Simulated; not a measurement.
**CaIrO₃: density, localisation and related maps**

```
CELL_PARAMETERS angstrom
3.85595 0.00000 0.00000
0.00000 3.85595 0.00000
0.00000 0.00000 3.85595
ATOMIC_POSITIONS crystal
Ir 0.00000 0.00000 0.00000
Ca 0.50000 0.50000 0.50000
O 0.50000 0.00000 0.00000
O 0.00000 0.50000 0.00000
O 0.00000 0.00000 0.50000
```

Space group Pm-3m; built by placing these elements on a known structure type; computed without spin polarisation.

Computed with DFT, PAW plane waves, LDA.

The density is the valence pseudo-density of a PAW calculation; it isn't the true density close to the nuclei.

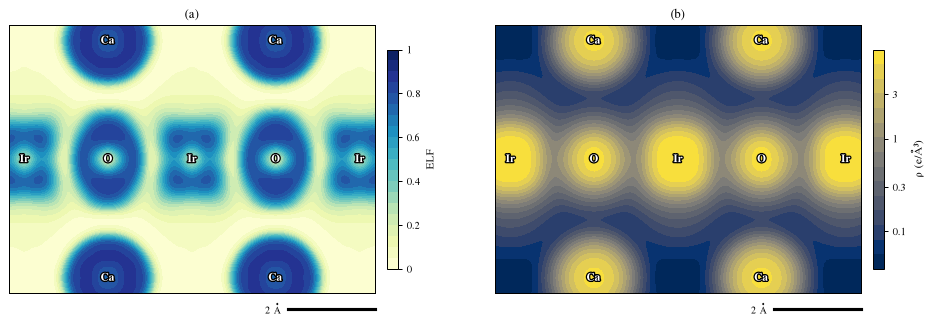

Figure 1. (a) ELF; (b) valence charge density (pseudo) on the (110) plane of the conventional cell.

**What does the map show?**

Atoms in the plane: Ir, Ca and O.
Ir–O (1.93 Å): the density is about 1 e/Å³ at the midpoint; the ELF peaks at about 0.80 in the valence shell of O, 0.6 Å from its nucleus, and is about 0.15 at the midpoint; no shared electron pair shows on this line.
Ca–O (2.73 Å): ρ is about 0.12 e/Å³ halfway; the ELF is about 0.05 at the midpoint; no localised pair shows between them.
Between the atoms the lowest density in this plane is 0.04 e/Å³.
The features right at Ir and Ca lie inside the PAW spheres, where the map follows smoothed inner orbitals and isn't to be read closely.

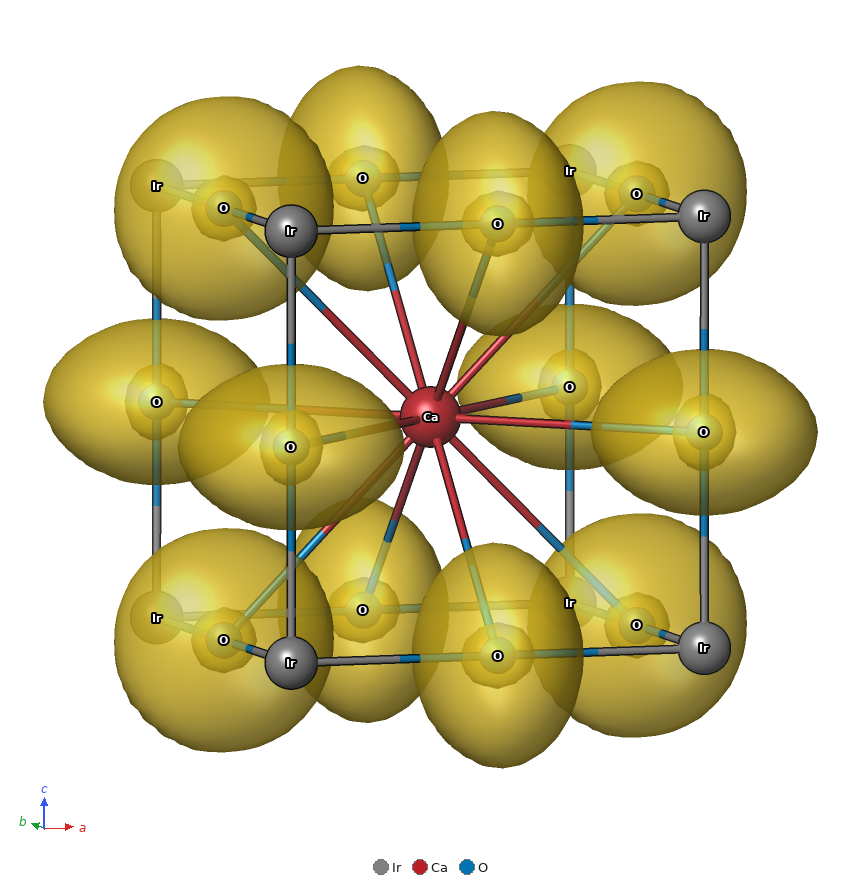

Figure 2. Isosurface of the electron localisation function at 0.6 (yellow), seen slightly off an axis. Only the valence region is drawn (cores and ρ < 0.01 e/Å³ removed). Sticks mark near contacts.

**Describe the localisation domains.**

At this value the surface marks out three regions wrapped around O (the valence shell of each), counted in one cell of 5 atoms. Any copies at cell faces, edges or corners count once.

**What Bader charges does the calculation give?**

Electrons move from Ir and Ca towards O. Bader charges: Ir +1.79, Ca +1.58 and O −1.12 e.

**Does the calculation make it a metal, or give it a gap?**

It has no gap at the Fermi level in this calculation; for some compounds with open d or f shells that is a failure of the functional, or of the magnetic order tried, and not a property.

Run time: the run behind this (5 atoms in its input) took 50 s of wall time on one thread (processor not recorded). The command was `dft run input.yaml --threads 1 --pin off --max-ram 2560MiB --backend cpu --events-out ev --progress --plain --runs-dir out`. The program was a development build.
